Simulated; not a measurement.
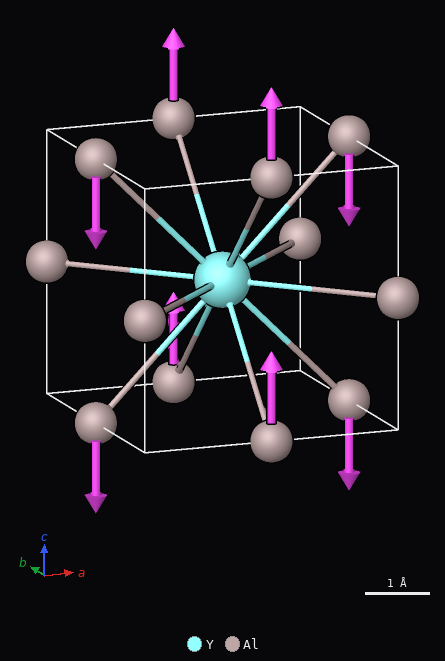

One vibrational mode of a crystal of YAl3 (a generated structure) at the zone centre. Displacements are drawn as pink arrows; their common scale and sign are arbitrary. Style: ball-and-stick. Shown: the cell of the calculation, slightly off an axis.

Method: DFT PBE, scalar-relativistic, plane waves, PAW.

Input file:
```yaml
crystal:
  lattice:
    - [4.2627950826, 0.0, 0.0]
    - [0.0, 4.2627950826, 0.0]
    - [0.0, 0.0, 4.2627950826]
  atoms:
    - { symbol: "Y", position: [0.5, 0.5, 0.5] }
    - { symbol: Al, position: [0.5, 0.0, 0.0] }
    - { symbol: Al, position: [0.0, 0.0, 0.5] }
    - { symbol: Al, position: [0.0, 0.5, 0.0] }
basis:
  ecutwfc: 420
kpoints:
  mp_grid: { grid: [12, 12, 12] }
hamiltonian:
  xc: pbe
scf:
  occupations: { method: fermi_dirac, width: 0.15 }
output:
  eigenvalues: true
phonons:
  method: dfpt
  eigenvectors: true
  qmesh: [2, 2, 2]
  temperatures: { t_max: 1000, t_step: 100 }
  qpath:
    path:
      - [[0.0, 0.0, 0.0], [0.0, 0.5, 0.0], [0.5, 0.5, 0.0], [0.0, 0.0, 0.0], [0.5, 0.5, 0.5], [0.0, 0.5, 0.0]]
      - [[0.5, 0.5, 0.5], [0.5, 0.5, 0.0]]
    npoints: 8
```

Command:
```bash
dft run input.yaml --threads 1 --pin off --max-ram 2560MiB --backend cpu --events-out ev --progress --plain --runs-dir out
```

The frequencies depend somewhat on the k-mesh and the smearing.

> What mode is this, and where does it lie in the spectrum?

This is the T₂u mode (triply degenerate; one member of the set is drawn) at 240 cm⁻¹, optical level 2 of 3, counted from below, silent by symmetry (neither infrared- nor Raman-active). The Y atoms stay at rest; all motion is along c; atoms of one kind move against one another, with no net shift of their sublattice.

The PBE phonon run behind this needed 22 min of wall time on one thread of AMD EPYC (Zen 3), with a peak memory of 1.2 GiB. The host was shared, so the time is rough. The program was a development build.
